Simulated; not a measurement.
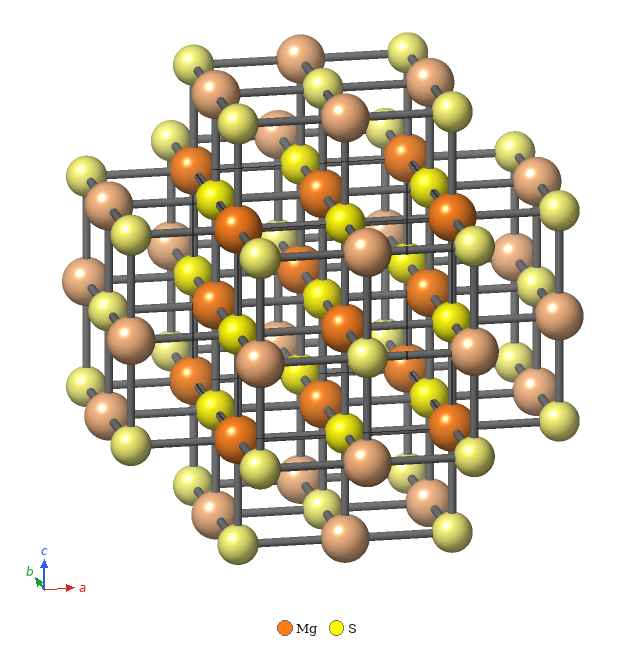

A ball-and-stick rendering, viewed slightly off an axis. The edges of the conventional unit cell are marked. Periodic images bonded to atoms of the box are shown as well, in fainter colours.

MgS, rock salt (NaCl type), space group Fm-3m (No. 225), a = 5.230 Å, b = 5.230 Å, c = 5.230 Å, α = 90.00°, β = 90.00°, γ = 90.00°. The model was built from a structure type filled with these elements by a generator (whether the compound takes this form wasn't checked). Earlier steps of the study may have refined or changed the cell and positions. It was run through an electronic-structure code as a DFT input.

This one geometry was computed with an electronic-structure code (DFT, plane waves, PAW) at three levels of theory: PBE, HSE06 and r2SCAN.

Question: Which level gives the highest pressure at this volume, and what does that say about its equilibrium volume?

Answer: Highest: PBE (0.0 GPa), which points to the largest equilibrium volume. Lowest, with the smallest volume: HSE06 (-1.6 GPa) and r2SCAN (-1.2 GPa). Levels within 0.5 GPa of each other can't be told apart.

Question: How does the band gap change with the level of theory?

Answer: PBE: a gap of 2.76 eV, indirect; r2SCAN: a gap of 3.43 eV, indirect; HSE06: a gap of 3.77 eV, indirect.

Question: Collect the results in a table.

Answer:
| level | cutoff (eV) | k-mesh of the run's cell | gap (eV) | pressure (GPa) |
| --- | --- | --- | --- | --- |
| PBE | 420 | 8×8×8 | 2.76 | 0.0 |
| HSE06 | 420 | 6×6×6 | 3.77 | -1.6 |
| r2SCAN | 500 | 8×8×8 | 3.43 | -1.2 |

Gaps are taken on the k-mesh, the band path or extra points of each run.

Wall-clock times with 2 atoms in the input: PBE single point, 29 s; r2SCAN single point, 34 s; HSE06 single point, 4.8 min. They ran on one thread of Intel Xeon at 2.5 GHz (Skylake/Cascade Lake). Launch command: `dft run input.yaml --threads 1 --pin off --max-ram 2560MiB --backend cpu --events-out ev --progress --plain --runs-dir out`. This isn't a like-for-like benchmark. The hosts were shared, and the program was a development build.
